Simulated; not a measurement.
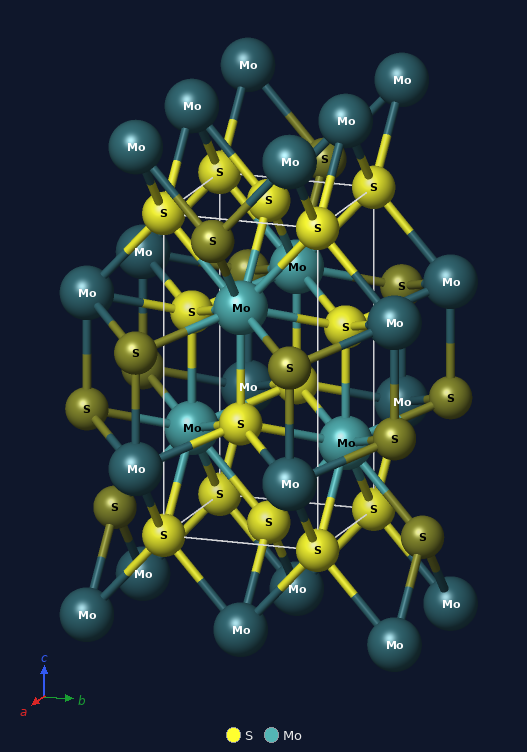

Structure drawing (ball-and-stick), viewed slightly off an axis. The lines enclose the simulation cell; boundary atoms appear with their images. Neighbours across the faces are drawn wherever a bond reaches them, in fainter colours.

```xyz
6
Lattice="3.7183 0.0000 0.0000 0.0000 3.7183 0.0000 0.0000 0.0000 7.5863" Properties=species:S:1:pos:R:3 pbc="T T T"
S     0.0000    0.0000    0.0000
S     1.8592    1.8592    0.0000
S     1.8592    0.0000    4.7794
S     0.0000    1.8592    2.8069
Mo    1.8592    0.0000    2.0483
Mo    0.0000    1.8592    5.5380
```

The calculation used an electronic-structure code, DFT, PAW plane waves, PBEsol, spin-orbit, with an energy cutoff of 420 eV, a 5×5×3 sampling of the Brillouin zone, Fermi-Dirac smearing of 0.1 eV, spinor wavefunctions. The state is ferromagnetic. The pressure of the cell is -14 GPa.

What net charge does each kind of atom have (Bader)?

Answer. Mo +1.21 e; S -0.79 to -0.42 e.

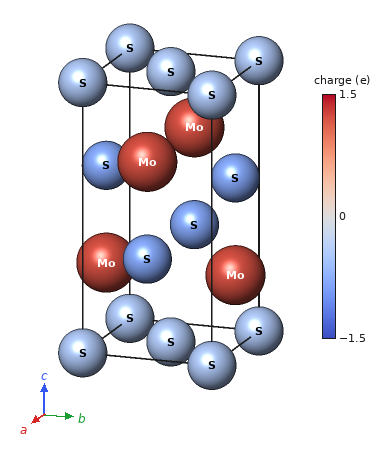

The atoms coloured by those charges.

This is a generated cell, made by putting these elements into a known structure type (the compound may or may not exist in this form), not relaxed. The program was used for an electronic-structure calculation on it.

At this level of theory the cell isn't at rest (stretched, at -14 GPa), so its distances can differ from those at equilibrium, the more so the softer the solid, and its magnetic state may change on relaxation.

Cost: the run behind this (6 atoms in its input) took 39 s of wall time on 2 threads (processor not recorded). The program was a development build.
